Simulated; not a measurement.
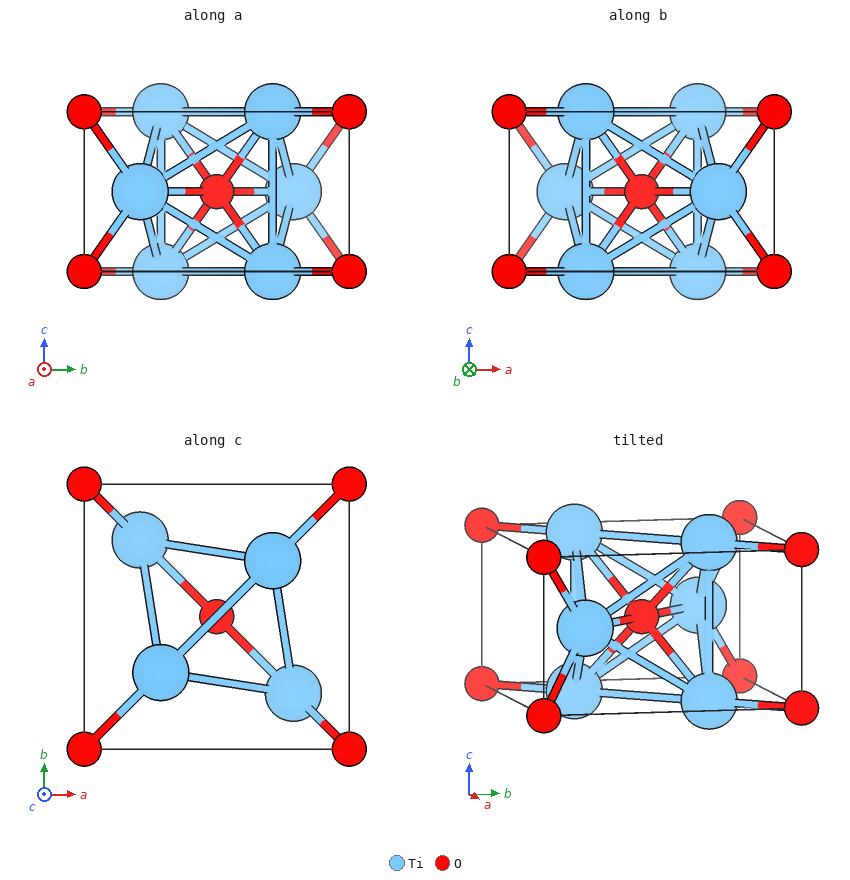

Ball-and-stick drawing of the structure, looking along the a axis, along the b axis, along the c axis and slightly off an axis. The conventional unit cell is drawn as a box.

Lattice parameters: a = 4.981 Å, b = 4.981 Å, c = 3.001 Å, α = 90.00°, β = 90.00°, γ = 90.00°. Put a along x and b in the xy plane.

Express the structure as a POSCAR file, with free fractional coordinates to two decimals.

```
Ti O
1.0
     4.981    0.000    0.000
     0.000    4.981    0.000
     0.000    0.000    3.001
Ti O
4 2
Direct
  0.29 0.29 0.00
  0.21 0.79 0.50
  0.71 0.71 0.00
  0.79 0.21 0.50
  0.00 0.00 0.00
  0.50 0.50 0.50
```

The structure comes from a structure type filled with these elements by a generator (whether the compound takes this form wasn't checked). What is shown is the relaxed result from DFT PBE, scalar-relativistic, plane waves, PAW.

Cost: the PBE cell relaxation behind this (6 atoms in its input) took 94 s (wall time) on one thread of Arm Neoverse V2, with a peak memory of 0.49 GiB. The host was shared, so the time is rough. The program was a development build.
